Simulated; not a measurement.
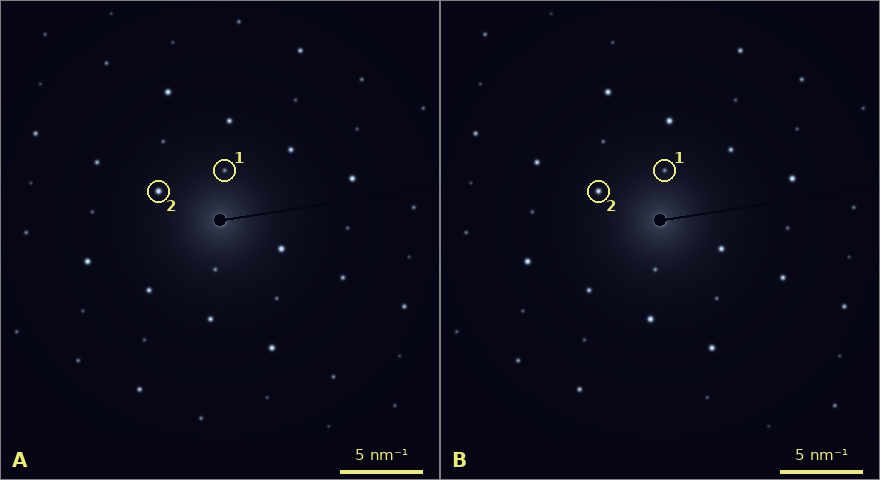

Kinematic electron diffraction patterns (200 kV, B = 0.5 Å², same scale) along [111] of the run's own cell, for the start and the end of one relaxation of NbIr with the program, DFT, PAW plane waves, r2scan. k mesh 6×9×5. The start is a generated model structure, and the relaxation ends in the nearest stationary point of its symmetry, not necessarily the ground state. Spot 1 is -1 0 1 and spot 2 is 0 -1 1 in both.

Start structure:

```yaml
crystal:
  lattice:
    - [4.45234, 0.00000, 0.00000]
    - [0.00000, 2.76650, 0.00000]
    - [0.00000, 0.00000, 4.82931]
  atoms:
    - { symbol: Ir, position: [0.25000, 0.50000, 0.66700] }
    - { symbol: Ir, position: [0.75000, 0.50000, 0.33300] }
    - { symbol: Nb, position: [0.25000, 0.00000, 0.16700] }
    - { symbol: Nb, position: [0.75000, 0.00000, 0.83300] }
```

Which pattern belongs to the start structure, and which to the relaxed one?

Answer. A is the start: its cell gives d(1) = 3.273 Å, d(2) = 2.401 Å and an angle of 70.3°. The spot positions hardly differ, so the intensities decide: those computed from the start structure match A, and B is the relaxed structure.

Name reflections whose intensity changes strongly on relaxation.

Answer. 2 0 -2 goes from 49 to 100 % of the strongest spot; 0 2 -2 goes from 23 to 47 % of the strongest spot.

What did the relaxation do to the structure and the energy?

Answer. The cell was held fixed; with the mean shift removed, the atoms moved by up to 0.10 Å relative to the cell; the space group stayed Pmma (No. 51); the free energy fell by 39 meV an atom.

Time and hardware: the run behind this (4 atoms in its input) needed 70 s of wall time on 2 threads of Arm Neoverse V1. The command was `dft run input.yaml --threads 2 --pin off --max-ram 3584MiB --backend cpu --events-out ev --progress --plain --runs-dir out`. The host was shared, so the time is rough. The program was a development build.
